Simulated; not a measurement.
Density-of-states calculation, with input and output: GdAg2 (part 2 of 2)

GdAg2 (I4/mmm, 3 atoms in the cell); DFT PBE+U by linear response, scalar-relativistic, plane waves, PAW, spin-polarised; cutoff 420 eV, 10×10×10 k-mesh, Gaussian smearing of 0.05 eV, collinear spins. It belongs to a series of runs on one base structure; here: U by linear-response.

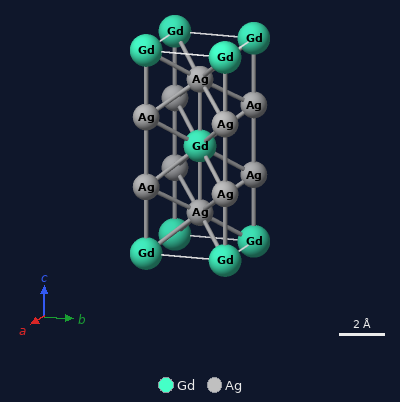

**Figure 1.** The input geometry (ball-and-stick view of the cell 2 times as large as that of the calculation, set on its symmetry axes, seen slightly off an axis).

Log, continued:
```
SCF iter   1: F=—  HF=-24514.901657 eV  |F-HF|=—  |Δ(HF+E_count)|=         —  Δρ=2.17e-1 (↑1.93e-1 ↓2.17e-1)  dr2=2.18e1  dr2_m=2.17e1  M=7.815 μB ∫|m|=8.125 μB  β_m=1.00  ethr=3.10e-3  ⟨swp⟩=5.5  Hψ=25583  notcnv=0
preconditioner: auto → Kerker (q_TF=auto, 2.658 Å⁻¹)  [metal: Δε(μ)=0.015 eV  Ē_g=9.308 eV  σ=0.050 eV  W_gap=0.16  n_scr=22 (ndim 8)  ℏωp=28.3 eV  f_vac=0.000  D(μ)=2.18/eV (n_scr^D=14)]
spin=Collinear: Kerker preconditioning applied to the charge; magnetization (m = ρ↑ − ρ↓) channel mixes plain (no charge-response kernel on spin).
SCF iter   2: F=—  HF=-24507.750908 eV  |F-HF|=—  |Δ(HF+E_count)|=    7.15e0  Δρ=4.02e-2 (↑2.55e-2 ↓4.02e-2)  dr2=3.64e0  dr2_m=1.29e-1  M=7.534 μB ∫|m|=7.668 μB  β_m=0.30  ethr=3.10e-3  ⟨swp⟩=2.6  Hψ=16639  notcnv=0  defer=347
SCF iter   3: F=—  HF=-24510.920721 eV  |F-HF|=—  |Δ(HF+E_count)|=    3.17e0  Δρ=1.87e-2 (↑1.20e-2 ↓1.87e-2)  dr2=4.07e-1  dr2_m=6.94e-2  M=7.437 μB ∫|m|=7.534 μB  β_m=0.30  ethr=3.10e-3  ⟨swp⟩=2.0  Hψ=14450  notcnv=0  defer=358
SCF iter   4: F=—  HF=-24512.617994 eV  |F-HF|=—  |Δ(HF+E_count)|=    1.70e0  Δρ=1.14e-2 (↑1.14e-2 ↓1.05e-2)  dr2=7.97e-2  dr2_m=4.50e-2  M=7.388 μB ∫|m|=7.465 μB  β_m=0.30  ethr=7.27e-4  ⟨swp⟩=2.5  Hψ=14682  notcnv=0  defer=352
SCF iter   5: F=—  HF=-24513.373711 eV  |F-HF|=—  |Δ(HF+E_count)|=   7.56e-1  Δρ=7.99e-3 (↑7.99e-3 ↓5.59e-3)  dr2=1.54e-2  dr2_m=2.48e-2  M=7.364 μB ∫|m|=7.435 μB  β_m=0.30  ethr=1.42e-4  ⟨swp⟩=2.5  Hψ=16071  notcnv=0  defer=350
SCF iter   6: F=—  HF=-24513.725391 eV  |F-HF|=—  |Δ(HF+E_count)|=   3.52e-1  Δρ=4.75e-3 (↑4.56e-3 ↓4.75e-3)  dr2=1.12e-2  dr2_m=1.11e-2  M=7.350 μB ∫|m|=7.419 μB  β_m=0.30  ethr=2.75e-5  ⟨swp⟩=2.6  Hψ=15172  notcnv=0  defer=350
SCF iter   7: F=—  HF=-24513.898129 eV  |F-HF|=—  |Δ(HF+E_count)|=   1.73e-1  Δρ=3.16e-3 (↑2.88e-3 ↓3.16e-3)  dr2=3.49e-3  dr2_m=4.90e-3  M=7.336 μB ∫|m|=7.400 μB  β_m=0.30  ethr=2.01e-5  ⟨swp⟩=2.9  Hψ=14102  notcnv=0  defer=342
Mixer restart at iter 7: flushing history
spin-set hold released at iteration 7 (site moments contracting): the magnetisation degrees of freedom join the quasi-Newton model from the next iteration; the mixer history was flushed
SCF iter   8: F=—  HF=-24513.984295 eV  |F-HF|=—  |Δ(HF+E_count)|=   8.62e-2  Δρ=2.11e-3 (↑1.96e-3 ↓2.11e-3)  dr2=1.43e-3  dr2_m=2.26e-3  M=7.324 μB ∫|m|=7.385 μB  β_m=0.65  ethr=6.23e-6  ⟨swp⟩=2.0  Hψ=12634  notcnv=0  defer=342
SCF iter   9: F=—  HF=-24514.070963 eV  |F-HF|=—  |Δ(HF+E_count)|=   8.67e-2  Δρ=6.10e-4 (↑6.10e-4 ↓3.56e-4)  dr2=1.11e-4  dr2_m=1.30e-4  M=7.283 μB ∫|m|=7.336 μB  β_m=0.72  ethr=2.56e-6  ⟨swp⟩=2.7  Hψ=13587  notcnv=0  defer=342
SCF iter  10: F=—  HF=-24514.071111 eV  |F-HF|=—  |Δ(HF+E_count)|=   1.48e-4  Δρ=2.03e-4 (↑2.03e-4 ↓1.72e-4)  dr2=2.01e-5  dr2_m=1.86e-5  M=7.276 μB ∫|m|=7.328 μB  β_m=0.85  ethr=1.99e-7  ⟨swp⟩=2.0  Hψ=12349  notcnv=0  defer=342
SCF iter  11: F=—  HF=-24514.071180 eV  |F-HF|=—  |Δ(HF+E_count)|=   6.99e-5  Δρ=1.41e-4 (↑1.41e-4 ↓7.74e-5)  dr2=2.32e-5  dr2_m=4.38e-6  M=7.270 μB ∫|m|=7.321 μB  β_m=0.74  ethr=3.59e-8  ⟨swp⟩=2.0  Hψ=12531  notcnv=0  defer=342
SCF iter  12: F=—  HF=-24514.071182 eV  |F-HF|=—  |Δ(HF+E_count)|=   1.11e-6  Δρ=4.77e-5 (↑4.77e-5 ↓4.39e-5)  dr2=4.47e-6  dr2_m=7.20e-7  M=7.267 μB ∫|m|=7.318 μB  β_m=0.87  ethr=3.59e-8  ⟨swp⟩=2.0  Hψ=11487  notcnv=0  defer=342
SCF iter  13: F=—  HF=-24514.071184 eV  |F-HF|=—  |Δ(HF+E_count)|=   2.70e-6  Δρ=2.35e-5 (↑2.35e-5 ↓1.66e-5)  dr2=1.29e-6  dr2_m=4.37e-8  M=7.266 μB ∫|m|=7.316 μB  β_m=0.79  ethr=7.99e-9  ⟨swp⟩=2.1  Hψ=11528  notcnv=0  defer=342
SCF iter  14: F=-24514.071184 eV  HF=-24514.071184 eV  |F-HF|=3.71e-8  |Δ(HF+E_count)|=   1.20e-7  Δρ=5.34e-6 (↑3.36e-6 ↓5.34e-6)  dr2=7.55e-8  dr2_m=2.30e-9  M=7.265 μB ∫|m|=7.315 μB  ethr=1.79e-10  ⟨swp⟩=14.1  Hψ=60420  notcnv=0
SCF 2 converged in 14 iterations: F = -24514.071184 eV  dr2 = 7.55e-8
SCF converged after 14 iterations
Magnetization: 7.2652 μB (31.6326 up, 24.3674 down)
Absolute magnetization: 7.3164 μB (∫|ρ↑−ρ↓|, with the PAW one-centre terms)
Spin contamination: 0.0120 ħ² per cell (⟨S²⟩ above its minimum at these occupations)
Per-site moments (μB) at R_I (Å): [(7.101336939552146, 1.2636243670320155), (-0.0034751896395667347, 1.2477072361048016), (-0.0034751896395662702, 1.2477072361048016)]
Free energy (F): -24514.071184 eV
Harris-Foulkes:  -24514.071184 eV  (|F-HF|=3.71e-8)
Internal energy: -24514.068987 eV  (E = F + TS)
E sigma→0 (E₀):  -24514.070085 eV
Entropy (-TS):   -0.002197 eV (-0.732 meV/atom)
Fermi energy:    15.447974 eV
--- Per-component energies (eV) ---
  E_band       = -558.317666
  E_kinetic    = 1459.333838
  E_local      = -6797.009313  (includes V_loc(G=0)·N_el)
  E_nonlocal   = 441.551756
  E_hartree    = 3001.102493
  E_xc         = -605.239992
  E_vxc        = -725.569405  (∫ρ·V_xc dr)
  E_hubbard    = 0.053668  (on-site DFT+U / exact-exchange correction)
  E_vhub       = -17.789593  (the Hubbard potential's part of the band-sum identity)
  E_paw        = -14249.003934  (= ΣΔE_a)
  E_vpaw       = -921.037106  (= ΣTr[D̂ρ^β])
  E_aug_tail   = 0.000617  (compensation charges beyond the density's cutoff)
  E_ewald      = -7764.858121
  E_smearing   = -0.002197  (= −TS)
  E_closure    = 0.000000  (closes the sum)
  Σ components = -24514.071184   (vs F -24514.071184, Δ=0.00e0)
--- Forces (eV/Å), atoms counted from 1 ---
  atom   1  Gd     0.00000000     0.00000000     0.00000000
  atom   2  Ag    -0.00000000     0.00000000    -0.00582920
  atom   3  Ag     0.00000000    -0.00000000     0.00582920
  max |Σ_I F_I| component: 6.94e-18 eV/Å
--- Stress (GPa, compression-positive) ---
        1.738914       0.000000      -0.000000
        0.000000       1.738914      -0.000000
        0.000000       0.000000       1.818554
  P = ⅓ Tr σ = 1.7655 GPa (17.655 kbar)
--- Band table (eV; the first three rows and the last of 204) ---
  k-point 0 ↑: bands = ["-76.9573", "-76.9514", "-40.4448", "-40.4171", "-40.4167", "-40.4167", "-40.3856", "-40.3856", "-30.2567", "-7.6424", "-7.5021", "-7.5021", "7.4325", "7.4656", "7.4697", "7.4697", "7.4913", "7.5104", "7.5104", "8.6940", "9.9787", "10.2637", "10.4343", "10.5272", "10.6986", "10.6986", "10.7484", "10.9120", "10.9120", "11.4889", "14.1148", "15.6818", "16.8730", "16.8730", "17.8066", "19.2089", "22.9430", "24.4196"]
  k-point 1 ↑: bands = ["-76.9570", "-76.9516", "-40.4448", "-40.4226", "-40.4174", "-40.4088", "-40.3885", "-40.3854", "-30.2543", "-7.6371", "-7.5269", "-7.5245", "7.4422", "7.4676", "7.4696", "7.4721", "7.4896", "7.5015", "7.5079", "8.9679", "10.0243", "10.2470", "10.3994", "10.4761", "10.6451", "10.7022", "10.7210", "10.8896", "11.0534", "11.4488", "14.3533", "15.8311", "16.3613", "16.6109", "18.7572", "18.7766", "22.9367", "23.0318"]
  k-point 2 ↑: bands = ["-76.9563", "-76.9522", "-40.4444", "-40.4253", "-40.4190", "-40.3997", "-40.3965", "-40.3851", "-30.2480", "-7.6240", "-7.5887", "-7.5827", "7.4656", "7.4693", "7.4740", "7.4767", "7.4853", "7.4863", "7.5026", "9.5643", "10.1337", "10.1577", "10.2767", "10.5734", "10.5756", "10.7224", "10.7301", "10.9299", "11.2004", "11.4729", "14.8682", "15.9239", "16.0490", "16.3146", "17.6579", "19.6135", "22.0682", "23.0257"]
  k-point 101 ↓: bands = ["-76.9652", "-76.9601", "-40.4453", "-40.4414", "-40.4250", "-40.4250", "-40.3919", "-40.3919", "-27.1305", "-5.4025", "-5.1882", "-5.1882", "9.6897", "9.6969", "10.3089", "10.3624", "10.4533", "10.4533", "11.0259", "11.0259", "11.0706", "11.2848", "11.3224", "12.0241", "16.5320", "17.7984", "17.7984", "17.8041", "17.8430", "17.8972", "17.8972", "17.9462", "18.8195", "19.3240", "19.3240", "20.2674", "20.5828", "20.5828"]
Occupation matrices written to [file]
--- Löwdin populations: 3 sites ---
  site symbol       q [e]    m [muB]
     0     Gd     18.2579     7.2879
     1     Ag     18.7152    -0.0236
     2     Ag     18.7152    -0.0236
  spilling = 0.005566 (of n_electrons = 56.000000)
--- Occupation matrices: 1 shell (run DFT+U table (all-electron-ortho-atomic); ε = 2.64e-4) ---
  Gd0 f_4F: site group D4h (4/mmm)
  Gd0 f_4F up     Tr n = 6.9976  λ = 0.999 0.999 1.000 1.000 1.000 1.000 1.000  [7× z3 0.14 Eu(0.57)]
  Gd0 f_4F dn     Tr n = 0.0187  λ = 0.002 0.002 0.002 0.003 0.003 0.004 0.004  [2× xz2 0.26 Eu(1.00) | z(x2-y2) 1.00 B2u(1.00) | z3 1.00 A2u(1.00) | xyz 1.00 B1u(1.00) | 2× x(x2-3y2) 0.26 Eu(1.00)]
  Tr n, λ and their labels are of the run-group-symmetrised matrices; stabiliser: 16 of 32 elements of G0×{1,Θ} (closed), max defect 2.8e-15 at τ = 5.6e-5
```

File populations.tsv:
```
# site	symbol	l	j	q_up	q_dn
# orbitals = lowdin
# n_electrons = 56.000000
# spilling = 0.005566
# projection_atom_Gd: [Kr 4d10] 4f7 5s2 5p6 5d1 6s2
# projection_atom_Ag: [Ar 3d10] 4s2 4p6 4d10 5s1
0	Gd	0_5S	-	0.986900	0.989249
0	Gd	0_6S	-	0.420478	0.387642
0	Gd	1_5P	-	2.994569	2.989831
0	Gd	2_5D	-	1.372800	1.096170
0	Gd	3_4F	-	6.998160	0.022090
1	Ag	0_4S	-	0.991297	0.990980
1	Ag	0_5S	-	0.490700	0.507060
1	Ag	1_4P	-	2.995763	2.994972
1	Ag	2_4D	-	4.868066	4.876373
2	Ag	0_4S	-	0.991297	0.990980
2	Ag	0_5S	-	0.490700	0.507060
2	Ag	1_4P	-	2.995763	2.994972
2	Ag	2_4D	-	4.868066	4.876373
```

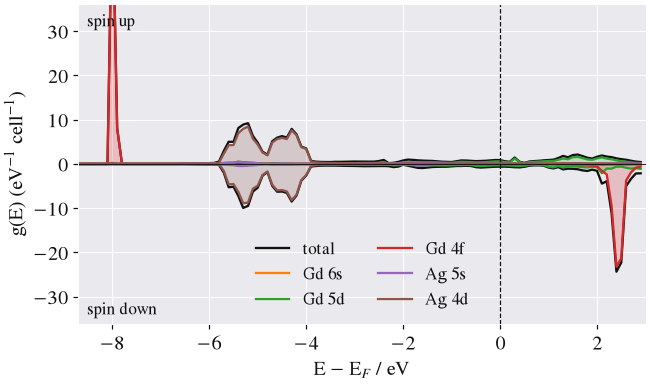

**Figure 2.** Density of states (projected on Löwdin-orthogonalised atomic shells), with energies from the Fermi level. There are states at the Fermi level: a metal at this level of theory.

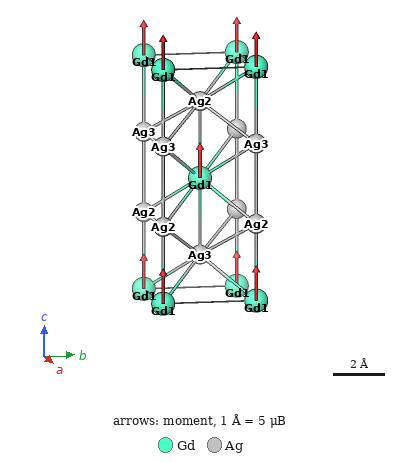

**Figure 3.** Magnetic moments of the sites as red arrows (ball-and-stick view of the cell 2 times as large as that of the calculation, set on its symmetry axes, seen slightly off an axis; atoms are numbered from 1 in the order of the input); small moments hardly show. The run is collinear, so the axis drawn is arbitrary. Site moments: Gd1 (7.10 μB). They are counted near the atoms and needn't add up to the moment of the cell.

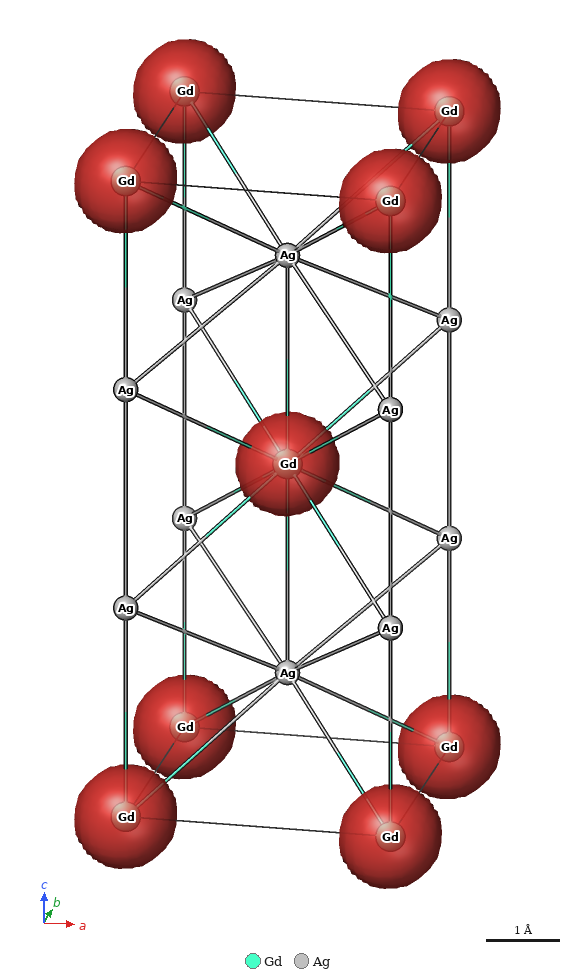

**Figure 4.** Isosurface of the spin density (up minus down) at +1 e/Å³ (red), seen slightly off an axis. Sticks mark near contacts. The outline is the cell set on symmetry axes. The cell of the calculation (3 atoms) carries 7.3 μB net. In a PAW calculation such maps are meaningful between the atoms, not at the nuclei.

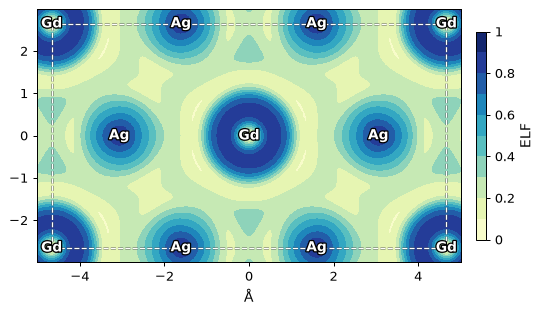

**Figure 5.** ELF on the (110) plane of the conventional cell. Atoms in the plane: Gd and Ag. Ag–Ag (3.02 Å): the ELF is about 0.20 at the midpoint (no shared electron pair). Gd–Ag (3.06 Å): the ELF is about 0.15 at the midpoint; no shared electron pair. Ag–Ag (3.21 Å): the ELF is about 0.30 at the midpoint (no localised pair between them). The strong features right at Gd and Ag lie inside the PAW spheres (semicore, d or f shells) and say nothing about bonding.

This output came from the following input.

Input:
```yaml
crystal:
  lattice:
    - [-1.873300596, 1.873300596, 4.6670160551]
    - [1.873300596, -1.873300596, 4.6670160551]
    - [1.873300596, 1.873300596, -4.6670160551]
  atoms:
    - { symbol: Gd, position: [0.0, 0.0, 0.0], spin: 7.0 }
    - { symbol: Ag, position: [0.3281895501, 0.3281895501, 0.0] }
    - { symbol: Ag, position: [0.6718104499, 0.6718104499, 0.0] }
basis:
  ecutwfc: 420
  ecutrho_ratio: 4
kpoints:
  mp_grid: { grid: [10, 10, 10] }
hamiltonian:
  xc: pbe
  hubbard:
    sites: [{ species: Gd, l: f, u_eff: linear-response }]
    lr: { qmesh: [2, 2, 2] }
scf:
  occupations: { method: gaussian, width: 0.05 }
output:
  forces: true
  stress: true
  eigenvalues: true
  populations: true
  hubbard: { sites: [{ species: Gd, l: f }] }
  dos: { projected: true, de: 0.02 }
  write_density: true
  write_potential: true
  elf: true
  volumetric_format: npy
magnetization:
  spin_polarized: true
```

Launch command:
```bash
dft run input.yaml --threads 4 --pin off --max-ram 6144MiB --backend cpu --events-out ev --progress --plain --runs-dir out
```

Results in brief:

| quantity | value |
| --- | --- |
| outcome | converged |
| space group (tolerance 0.01 Å) | I4/mmm (139) |
| electrons treated | 56 |
| free energy | −24514.0712 eV |
| Fermi energy | 15.448 eV |
| gap on the k-point mesh | none (metallic) |
| net moment of the cell | 7.27 μB |
| integrated absolute moment | 7.32 μB |
| pressure | 1.77 GPa |
| largest force (length of the vector) | 0.006 eV/Å |
| hardware | 4 threads of Arm Neoverse V1, 24 GiB of memory available, shared host |
| wall time | 5 min (CPU time 20 min) |
| peak memory | 2.3 GiB |

Notes:

Warnings of the run: the SCF threshold is looser than advised for the printed stress. DFT+U on an f shell has many self-consistent states, and spin–orbit coupling is left out here.
